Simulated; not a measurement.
# TiSi$_{2}$: what the fields show

```cif
data_structure
_symmetry_space_group_name_H-M 'P 1'
_symmetry_Int_Tables_number 1
_cell_length_a 3.5773
_cell_length_b 3.5773
_cell_length_c 3.6469
_cell_angle_alpha 90.000
_cell_angle_beta 90.000
_cell_angle_gamma 120.000
_cell_volume 40.42
loop_
_atom_site_label
_atom_site_type_symbol
_atom_site_fract_x
_atom_site_fract_y
_atom_site_fract_z
_atom_site_occupancy
Ti1 Ti 0.00000 0.00000 0.00000 1
Si1 Si 0.33333 0.66667 0.50000 1
Si2 Si 0.66667 0.33333 0.50000 1
```

Space group P6/mmm; built by placing these elements on a known structure type; computed pressure about 23 GPa in this cell; computed without spin polarisation.

These are results of DFT, PAW plane waves, LDA, not measurements.

The density is the valence pseudo-density of a PAW calculation; it isn't the true density close to the nuclei.

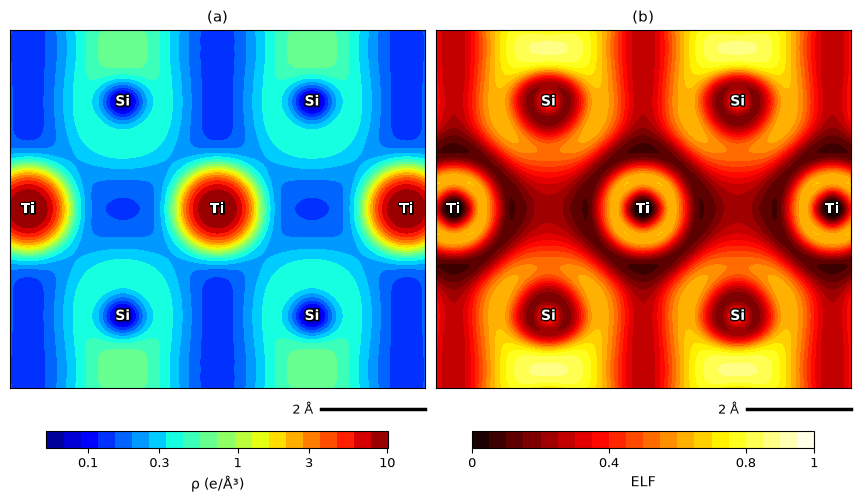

Figure 1. (a) valence charge density (pseudo); (b) electron localisation function on the (110) plane of the conventional cell.

### Interpret the plot.

The section cuts through Ti and Si sites. Ti–Si (2.76 Å): ρ at the midpoint is about 0.26 e/Å³; the ELF peaks at about 0.60 in the valence shell of Si, 1.0 Å from its nucleus, and is about 0.35 at the midpoint. Between the atoms the lowest density in this plane is 0.13 e/Å³. The features right at Ti lie inside the PAW spheres, where the map follows smoothed inner orbitals and isn't to be read closely.

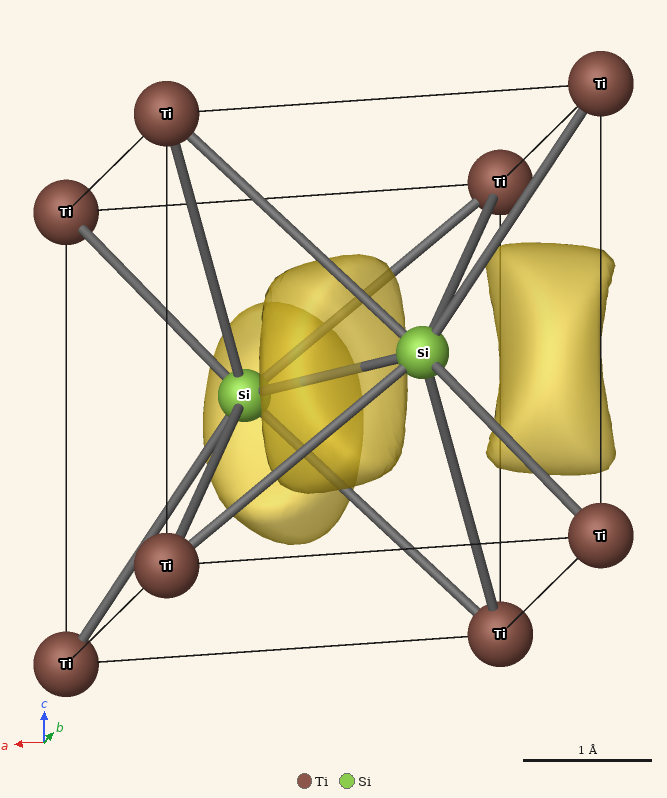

Figure 2. Isosurface of the ELF at 0.7 (yellow), seen at an oblique angle. Only the valence region is drawn (cores and ρ < 0.01 e/Å³ removed). Sticks mark near contacts.

### Where are the electrons localised?

At this value the surface marks out three regions between bonded Si–Si atoms (shared pairs), counted in one cell of 3 atoms. Regions shared between cells count once.


Si–Si (2.07 Å): the ELF peaks at about 0.85 between the atoms.

The run behind this (3 atoms in its input) took 66 s of wall time on one thread (processor not recorded). Launch command: `dft run input.yaml --threads 1 --pin off --max-ram 2560MiB --backend cpu --events-out ev --progress --plain --runs-dir out`. The program was a development build.
